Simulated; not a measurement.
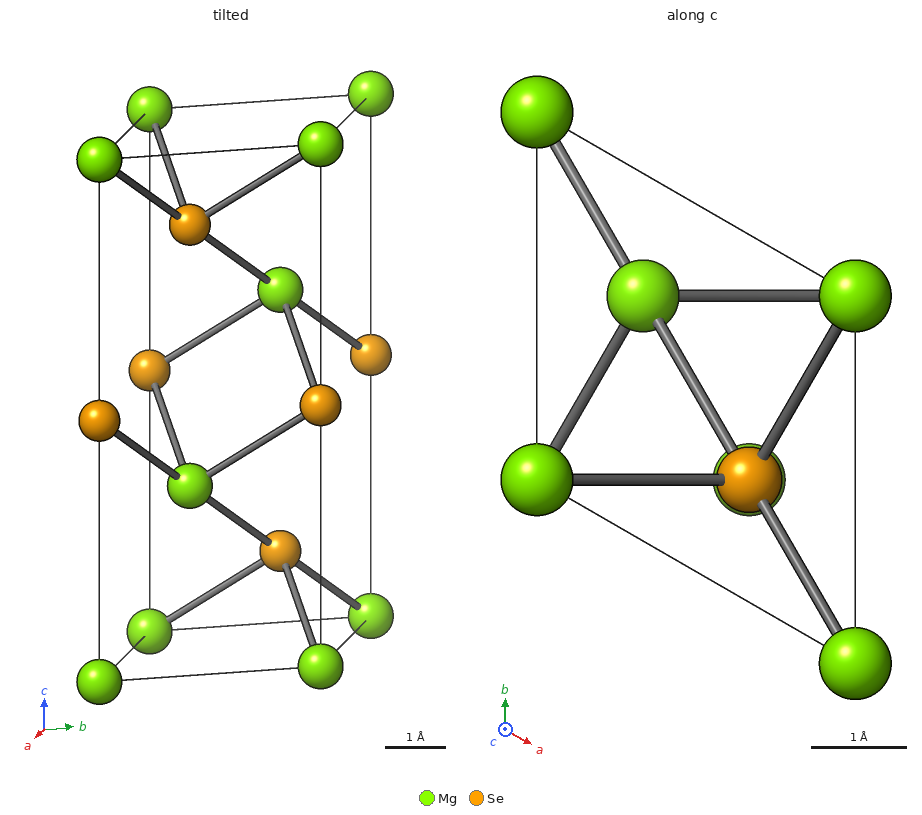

A ball-and-stick rendering, viewed slightly off an axis and along the c axis. The frame is the conventional unit cell; atoms at its boundary are shown with their periodic copies.

MgSe, space group R-3m (No. 166), a = 3.870 Å, b = 3.870 Å, c = 8.935 Å, α = 90.00°, β = 90.00°, γ = 120.00°. The model was built from a structure type filled with these elements by a generator (whether the compound takes this form wasn't checked). The cell was then strained or its atoms displaced on purpose. A calculation with the program used it as input.

This one geometry was computed with an electronic-structure code (DFT, plane waves, PAW) at three levels of theory: PBE, r2SCAN and HSE06. It was relaxed with r2SCAN and then strained.

Question: How does the band gap change with the level of theory?

Answer: PBE: a gap of 1.48 eV, indirect; r2SCAN: a gap of 2.14 eV, indirect; HSE06: a gap of 2.33 eV, indirect.

Question: Collect the results in a table.

Answer:
| level | cutoff (eV) | k-mesh of the run's cell | gap (eV) | pressure (GPa) |
| --- | --- | --- | --- | --- |
| PBE | 420 | 8×8×8 | 1.48 | 5.6 |
| r2SCAN | 500 | 8×8×8 | 2.14 | 4.4 |
| HSE06 | 420 | 6×6×6 | 2.33 | 4.1 |

Gaps are taken on the k-mesh or band path of each run.

Wall times with 2 atoms in the input: PBE single point, 1.2 s; r2SCAN single point, 2.2 s; HSE06 single point, 27 s. They ran on 4 threads (processor not recorded). The times give a sense of scale, and aren't a controlled comparison. The program was a development build.
